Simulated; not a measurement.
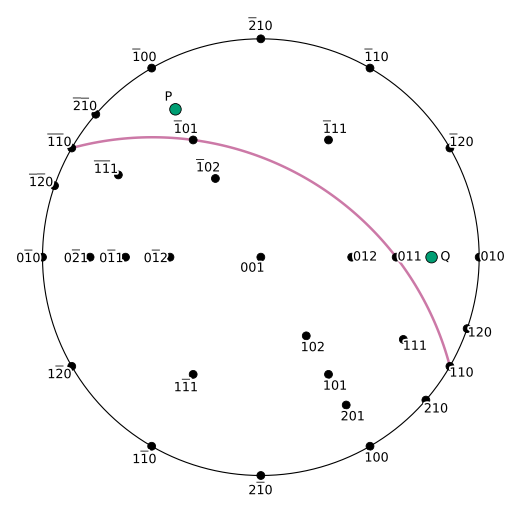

Stereographic projection of plane normals (upper hemisphere) centred on (0 0 1). Crystal: TePb, the end point of a relaxation with DFT PBE, scalar-relativistic, plane waves, PAW; the starting structure was generated, so it need not be a known form of this composition. Symmetry computed with spglib at a tolerance of 0.002 Å; standard conventional cell.

a = 4.569 Å, b = 4.569 Å, c = 7.966 Å, α = 90.00°, β = 90.00°, γ = 120.00°.

Index the poles marked P, Q.

Answer. P is (−2 0 1), in four indices (−2 0 2 1), 76.1° from the centre; Q is (0 2 1), in four indices (0 2 −2 1), 76.1° from the centre.

Which zone does the coloured great circle trace?

Answer. The zone [1 −1 1]: its poles satisfy h − k + l = 0.

What is the angle between the normals of (−1 0 2) and (−1 −1 1), and what are their d_hkl = 1/|g|?

Answer. 38.3°; d = 2.807 Å and 2.196 Å.

Time and hardware: the PBE cell relaxation behind this (4 atoms in its input) needed 43 s of wall time on one thread of Arm Neoverse V2, with a peak memory of 0.45 GiB. The host was shared, and the program was a development build.
